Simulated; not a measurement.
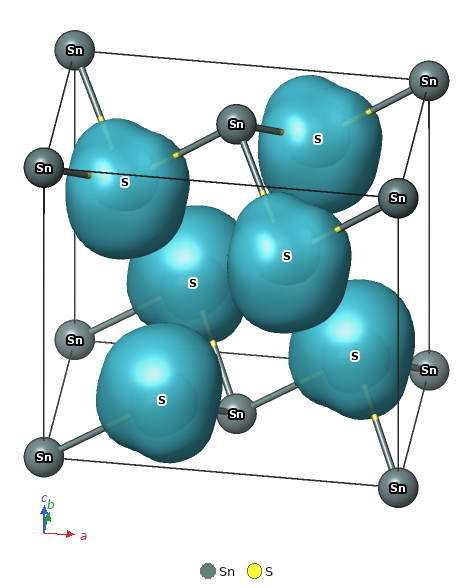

The picture shows: SnS₂. Isosurface of the ELF at 0.75 (cyan), seen at an oblique angle. Only the valence region is drawn (cores and ρ < 0.01 e/Å³ removed). Sticks mark near contacts.

Space group Cm; started from the CdI2 prototype; changed on purpose from its base cell (atom 3 (S) moved 0.12 A along y); not relaxed (largest force 0.6 eV/Å).

Theory: DFT r2SCAN, scalar-relativistic, plane waves, PAW.

In a PAW calculation such maps are meaningful between the atoms, not at the nuclei.

**Describe the localisation domains.**

The surface consists of four regions wrapped around S (the valence shell of each), counted in one cell of 6 atoms. Any copies at cell faces, edges or corners count once.

Values along some short contacts:
Sn–S (2.48 Å): the ELF peaks at about 0.85 in the valence shell of S, 0.8 Å from its nucleus, and is about 0.60 at the midpoint. Sn–S (2.58 Å): the ELF peaks at about 0.90 in the valence shell of S, 0.8 Å from its nucleus, and is about 0.60 at the midpoint.

**Metal or insulator at this level of theory?**

It is gapped, with a Kohn–Sham gap of 1.8 eV at the computed k-points (the band edges may lie off the mesh, which would make the gap smaller).

Time and hardware: the r2SCAN single point behind this (3 atoms in its input) needed 3.3 s of wall time on 4 threads of Intel Xeon 6975P-C (Granite Rapids), with a peak memory of 0.6 GiB. Launch command: `dft run input.yaml --threads 4 --pin off --max-ram 7168MiB --backend cpu --events-out ev --progress --plain --runs-dir out`. The host was shared with other jobs. The program was a development build.
